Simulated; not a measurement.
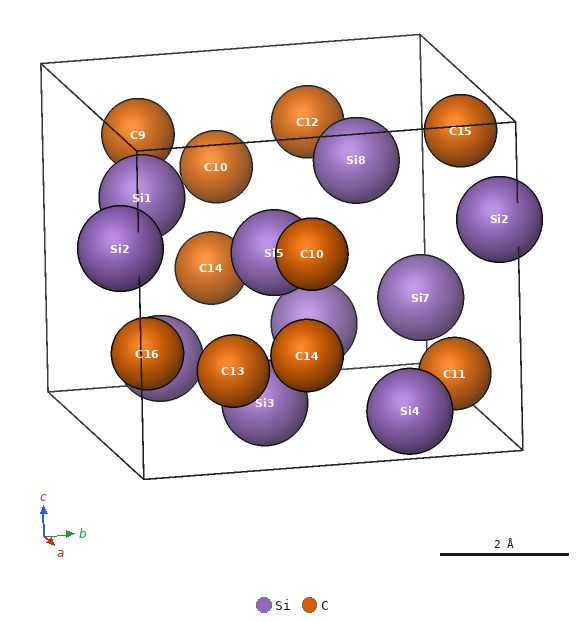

The input geometry (spheres-only view of the cell of the calculation, seen slightly off an axis; atoms are numbered from 1 in the order of the input). An atom can appear more than once, as a periodic image.

## Density-of-states calculation, with input and output: SiC

System: SiC (disordered cell, 16 atoms in the cell).
Method: DFT PBE, scalar-relativistic, plane waves, PAW, no spin polarisation.

It belongs to a series of runs on one base structure; here: the last frame of the dynamics, relaxed. Figures and captions count atoms from 1; the log counts them from 0 in places.

### Input file
```yaml
crystal:
  lattice:
    - [5.544057, 0.17123, -0.215989]
    - [0.167134, 6.07928, 0.061025]
    - [-0.21416, 0.03771, 5.229364]
  atoms:
    - { symbol: Si, position: [0.4031234695, 0.1587705991, 0.6852787678] }
    - { symbol: Si, position: [0.8999700158, 0.9764511897, 0.6785896361] }
    - { symbol: Si, position: [0.5440169532, 0.4359320005, 0.0731252826] }
    - { symbol: Si, position: [0.0036310235, 0.7035988468, 0.1463335369] }
    - { symbol: Si, position: [0.6260768354, 0.4484508637, 0.5514762806] }
    - { symbol: Si, position: [0.2095129201, 0.245693208, 0.136269066] }
    - { symbol: Si, position: [0.362738818, 0.8972898221, 0.3045369559] }
    - { symbol: Si, position: [0.4160790374, 0.7222812514, 0.7520903369] }
    - { symbol: C, position: [0.0807724428, 0.2316436499, 0.7844329598] }
    - { symbol: C, position: [0.9838072493, 0.4596711936, 0.6409781773] }
    - { symbol: C, position: [0.6893128451, 0.9016394264, 0.1597930091] }
    - { symbol: C, position: [0.0676078913, 0.6823297561, 0.7802320354] }
    - { symbol: C, position: [0.8061548528, 0.2900119291, 0.2526310351] }
    - { symbol: C, position: [0.0102021473, 0.4346739956, 0.3415877044] }
    - { symbol: C, position: [0.6161171642, 0.9490762266, 0.8756280535] }
    - { symbol: C, position: [0.8135246103, 0.063029309, 0.3276776792] }
basis:
  ecutwfc: 420
kpoints:
  mp_grid: { grid: [6, 6, 6] }
hamiltonian:
  xc: pbe
scf:
  occupations: { method: gaussian, width: 0.1 }
  n_extra_bands: 8
output:
  forces: true
  stress: true
  eigenvalues: true
  populations: true
  dos:
    method: { smearing: { sigma: 0.1, scheme: gaussian } }
    projected: true
    de: 0.02
  write_density: true
  write_potential: true
  elf: true
  volumetric_format: npy
```

Launch command:
```bash
dft run input.yaml --threads 2 --pin off --max-ram 5120MiB --backend cpu --events-out ev --progress --plain --runs-dir out
```

### The program's output
```
scf.n_extra_bands = 8 over 32 filled bands (N_el = 64.0): the run solves 40 bands
Engine: dft, x86_64-unknown-linux-gnu
Pseudopotentials: kind: paw
Pseudopotential: Si, paw, valence charge 4, recommended cutoff 420 eV (normal), Si.paw
Pseudopotential: C, paw, valence charge 4, recommended cutoff 420 eV (normal), C.paw
Functional definition: PBE
  parameter kappa = 0.804
  parameter beta = 0.06672455060314922
  exchange = pbe_x(kappa = kappa, mu = beta*pi^2/3)
  correlation = pbe_c(beta = beta)
Crystal: 16 atoms, lattice volume = 175.803 Å³
Basis set: ecut = 420 eV, 3427 PW (Γ), exchange–correlation on 80×90×72 points (8 copies of the dense FFT grid, shifted against one another)
Bands: 40, of which v1, the nominal top of the filled ones, is band 32 counted from 1 (31 counted from 0)
Symmetry: 1 space group operations
Space group: P1 (ITA 1), of the structure as read, at distance tolerance 5.6e-5 Å
k-points: 112 of 216 (time reversal used)
Non-local potential: Si, projectors of the file, l = 0: 2, l = 1: 2, l = 2: 2
Non-local potential: C, projectors of the file, l = 0: 2, l = 1: 2, l = 2: 1
PAW form: soft (Blöchl's): semilocal exchange-correlation on the pseudo side does not see the compensation charge
PAW one-centre angular grid: Si, 110 points (default); XC on 64 Gauss nodes
PAW one-centre angular grid: C, 110 points (default); XC on 64 Gauss nodes
Initial density: superposition of atomic densities (neutral atoms: chi_scale 0, normalization atom), corrected by the library's trained network
Initial wavefunctions: pseudopotential atomic-orbital guess
Functional: x = pbe(κ = 0.804, μ = 0.2195149727645171), c = pbe(β = 0.06672455060314922)
SCF iter   1: F=—  HF=-7085.003295 eV  |F-HF|=—  |Δ(HF+E_count)|=         —  Δρ=6.51e-3  dr2=9.50e-2  ethr=1.77e-3  ⟨swp⟩=6.7  Hψ=22186  notcnv=0
preconditioner: auto → Kerker (q_TF=auto, 2.305 Å⁻¹)  [metal: Δε(μ)=0.010 eV  Ē_g=9.419 eV  σ=0.100 eV  W_gap=0.06  n_scr=32 (ndim 8)  ℏωp=22.4 eV  f_vac=0.000  D(μ)=1.15/eV (n_scr^D=2)]
SCF iter   2: F=—  HF=-7084.990620 eV  |F-HF|=—  |Δ(HF+E_count)|=   1.27e-2  Δρ=3.72e-3  dr2=3.17e-2  ethr=1.48e-4  ⟨swp⟩=1.0  Hψ=5376  notcnv=0
SCF iter   3: F=—  HF=-7084.984222 eV  |F-HF|=—  |Δ(HF+E_count)|=   6.40e-3  Δρ=7.72e-4  dr2=1.79e-3  ethr=4.96e-5  ⟨swp⟩=2.2  Hψ=6312  notcnv=0
SCF iter   4: F=—  HF=-7084.983960 eV  |F-HF|=—  |Δ(HF+E_count)|=   2.62e-4  Δρ=2.85e-4  dr2=1.82e-4  ethr=2.79e-6  ⟨swp⟩=2.2  Hψ=7366  notcnv=0
SCF iter   5: F=—  HF=-7084.983964 eV  |F-HF|=—  |Δ(HF+E_count)|=   4.02e-6  Δρ=9.26e-5  dr2=2.02e-5  ethr=2.84e-7  ⟨swp⟩=2.6  Hψ=7616  notcnv=0
SCF iter   6: F=—  HF=-7084.983975 eV  |F-HF|=—  |Δ(HF+E_count)|=   1.16e-5  Δρ=3.01e-5  dr2=2.03e-6  ethr=3.16e-8  ⟨swp⟩=2.0  Hψ=7827  notcnv=0
SCF iter   7: F=—  HF=-7084.983975 eV  |F-HF|=—  |Δ(HF+E_count)|=   4.54e-9  Δρ=9.26e-6  dr2=2.31e-7  ethr=3.18e-9  ⟨swp⟩=2.0  Hψ=7820  notcnv=0
SCF iter   8: F=-7084.983975 eV  HF=-7084.983975 eV  |F-HF|=1.29e-8  |Δ(HF+E_count)|=   4.98e-9  Δρ=3.41e-6  dr2=2.84e-8  ethr=1.56e-10  ⟨swp⟩=15.2  Hψ=36406  notcnv=0
SCF 1 converged in 8 iterations: F = -7084.983975 eV  dr2 = 2.84e-8
  greatest PAW one-centre occupation: 0.665 electrons in one spin orbital (limit 2), on the C atom at site 12 (counted from 0), in its partial waves of l = 0
SCF converged after 8 iterations
Free energy (F): -7084.983975 eV
Harris-Foulkes:  -7084.983975 eV  (|F-HF|=1.29e-8)
Internal energy: -7084.977678 eV  (E = F + TS)
E sigma→0 (E₀):  -7084.980827 eV
Entropy (-TS):   -0.006297 eV (-0.394 meV/atom)
Fermi energy:    10.065969 eV
--- Per-component energies (eV) ---
  E_band       = 188.624287
  E_kinetic    = 1053.451922
  E_local      = -1079.982261  (includes V_loc(G=0)·N_el)
  E_nonlocal   = 417.222936
  E_hartree    = 363.675532
  E_xc         = -832.744607
  E_vxc        = -859.981626  (∫ρ·V_xc dr)
  E_paw        = -4892.949625  (= ΣΔE_a)
  E_vpaw       = -69.438086  (= ΣTr[D̂ρ^β])
  E_aug_tail   = 0.000107  (compensation charges beyond the density's cutoff)
  E_ewald      = -2113.651681
  E_smearing   = -0.006297  (= −TS)
  E_closure    = 0.000000  (closes the sum)
  Σ components = -7084.983975   (vs F -7084.983975, Δ=0.00e0)
--- Forces (eV/Å), atoms counted from 1 ---
  atom   1  Si     0.01045042     0.00194253     0.00674388
  atom   2  Si     0.00634862     0.00384584    -0.01095267
  atom   3  Si    -0.01869032     0.00411324    -0.01796373
  atom   4  Si     0.00404599     0.00653723    -0.00154665
  atom   5  Si    -0.00460033    -0.00137860     0.02907550
  atom   6  Si     0.02163351    -0.01155934     0.00277079
  atom   7  Si    -0.01286461     0.01572714    -0.01785545
  atom   8  Si     0.01790022    -0.00572782     0.01002758
  atom   9  C     -0.00826716     0.00455821    -0.00782874
  atom  10  C     -0.00244896     0.01513472     0.00646444
  atom  11  C      0.00392018     0.00690081    -0.01498211
  atom  12  C     -0.00252048    -0.01557290     0.00060924
  atom  13  C     -0.01177212    -0.00774957    -0.00311565
  atom  14  C      0.01352835    -0.00165553    -0.00814487
  atom  15  C     -0.02323511    -0.01039936     0.01135886
  atom  16  C      0.00658550    -0.00468011     0.01538987
  max |Σ_I F_I| component: 5.03e-5 eV/Å
--- Stress (GPa, compression-positive) ---
        0.076032      -0.031376      -0.004455
       -0.031376       0.041617       0.016510
       -0.004455       0.016510      -0.025010
  P = ⅓ Tr σ = 0.0309 GPa (0.309 kbar)
--- Band table (eV; the first three rows and the last of 112) ---
  k-point 0: bands = ["-7.6881", "-5.7010", "-4.8999", "-2.9656", "-2.6665", "-1.7873", "-1.3798", "-0.7230", "-0.2486", "0.6316", "1.4807", "1.9938", "2.6142", "2.6817", "3.1890", "3.4344", "3.6258", "4.0261", "4.1872", "4.5404", "4.8744", "5.3492", "5.8068", "6.5632", "6.8580", "6.9980", "7.2900", "8.3355", "8.7251", "8.9755", "9.2566", "9.8235", "11.2684", "11.4134", "11.8415", "12.8859", "13.0828", "13.3796", "13.6104", "13.9529"]
  k-point 1: bands = ["-7.6133", "-5.7576", "-4.8992", "-3.1753", "-2.7557", "-1.6952", "-1.3967", "-0.6927", "0.2684", "0.5584", "1.5511", "1.7499", "2.1026", "2.6534", "2.9047", "3.3509", "3.5214", "4.3025", "4.3875", "4.7838", "5.1891", "5.5837", "5.9964", "6.2967", "6.7293", "7.1943", "7.8072", "7.9755", "8.7036", "9.0126", "9.3316", "9.8552", "11.2170", "11.5109", "11.9631", "12.6878", "13.0028", "13.1634", "13.6802", "13.8643"]
  k-point 2: bands = ["-7.4278", "-5.9732", "-4.7631", "-3.6793", "-2.7269", "-1.8862", "-0.9325", "-0.4964", "0.3666", "0.6848", "1.0538", "1.7908", "2.0414", "2.2424", "2.9194", "3.3135", "3.5447", "4.0070", "4.5388", "5.0688", "5.4798", "5.9682", "6.1843", "6.6310", "7.0067", "7.2228", "7.3932", "8.5067", "8.8005", "9.0793", "9.3959", "10.0060", "11.1078", "11.7573", "12.0096", "12.4876", "12.7463", "12.9412", "13.3589", "13.6492"]
  k-point 111: bands = ["-7.1143", "-5.8140", "-4.9992", "-3.8582", "-3.5190", "-2.0282", "-1.4551", "-1.2894", "0.6055", "0.9866", "1.7041", "2.2463", "2.7432", "2.8901", "3.7764", "4.0051", "4.3039", "4.5126", "5.1282", "5.3055", "5.4213", "5.7954", "6.1269", "6.3847", "6.6552", "7.0358", "7.1865", "7.4470", "7.6217", "8.3111", "8.4734", "9.0975", "9.9562", "11.2554", "11.9710", "12.5414", "12.8688", "12.9689", "13.3388", "13.6296"]
--- Löwdin populations: 16 sites ---
  site symbol       q [e]
     0     Si      3.4681
     1     Si      3.0843
     2     Si      3.8260
     3     Si      3.2617
     4     Si      3.5826
     5     Si      3.4550
     6     Si      3.8269
     7     Si      3.4716
     8      C      4.6334
     9      C      4.1134
    10      C      4.3336
    11      C      4.6070
    12      C      4.3046
    13      C      4.4255
    14      C      4.6319
    15      C      4.2849
  spilling = 0.010770 (of n_electrons = 64.000000)
```

### File populations.tsv
```
# site	symbol	l	j	q
# orbitals = lowdin
# n_electrons = 64.000000
# spilling = 0.010770
0	Si	0_3S	-	1.092973
0	Si	1_3P	-	2.375125
1	Si	0_3S	-	1.003539
1	Si	1_3P	-	2.080809
2	Si	0_3S	-	1.198882
2	Si	1_3P	-	2.627144
3	Si	0_3S	-	1.096752
3	Si	1_3P	-	2.164978
4	Si	0_3S	-	1.168192
4	Si	1_3P	-	2.414454
5	Si	0_3S	-	1.080216
5	Si	1_3P	-	2.374826
6	Si	0_3S	-	1.224805
6	Si	1_3P	-	2.602046
7	Si	0_3S	-	1.067761
7	Si	1_3P	-	2.403862
8	C	0_2S	-	1.156289
8	C	1_2P	-	3.477126
9	C	0_2S	-	1.057913
9	C	1_2P	-	3.055456
10	C	0_2S	-	1.079527
10	C	1_2P	-	3.254092
11	C	0_2S	-	1.179803
11	C	1_2P	-	3.427240
12	C	0_2S	-	1.042447
12	C	1_2P	-	3.262175
13	C	0_2S	-	1.084239
13	C	1_2P	-	3.341276
14	C	0_2S	-	1.130037
14	C	1_2P	-	3.501826
15	C	0_2S	-	1.054570
15	C	1_2P	-	3.230352
```

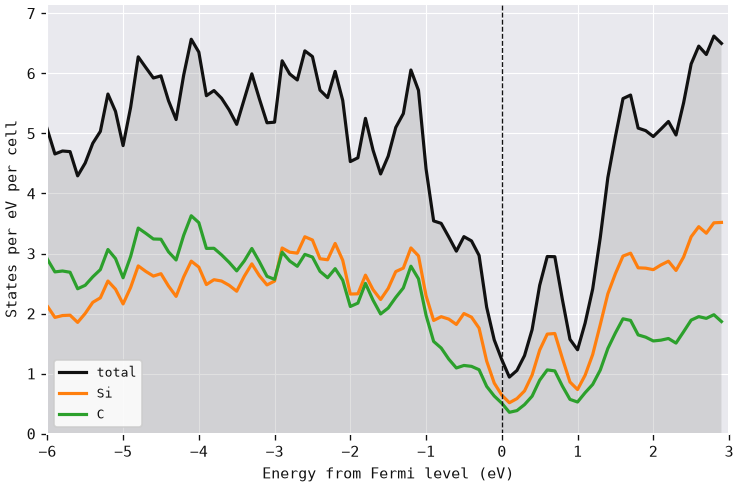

Density of states (projected on Löwdin-orthogonalised atomic shells), with energies from the Fermi level. There are states at the Fermi level: a metal at this level of theory.

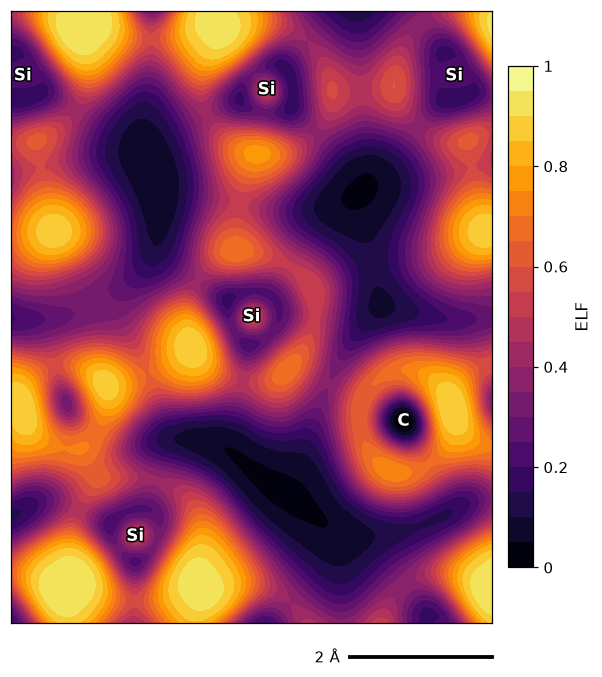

ELF on the (101) plane of the calculation cell. Atoms in the plane: Si and C. The fields are those of the smooth PAW valence density.

### Key numbers

- outcome: converged
- electrons treated: 64
- free energy: −7084.9840 eV
- Fermi energy: 10.066 eV
- gap on the k-point mesh: none (metallic)
- pressure: 0.03 GPa
- largest force (length of the vector): 0.029 eV/Å
- hardware: 2 threads of Intel Xeon @ 2.50GHz (Skylake/Cascade Lake), 189 GiB of memory available, shared host
- wall time: 1.7 min (CPU time 3.3 min)
- peak memory: 0.81 GiB
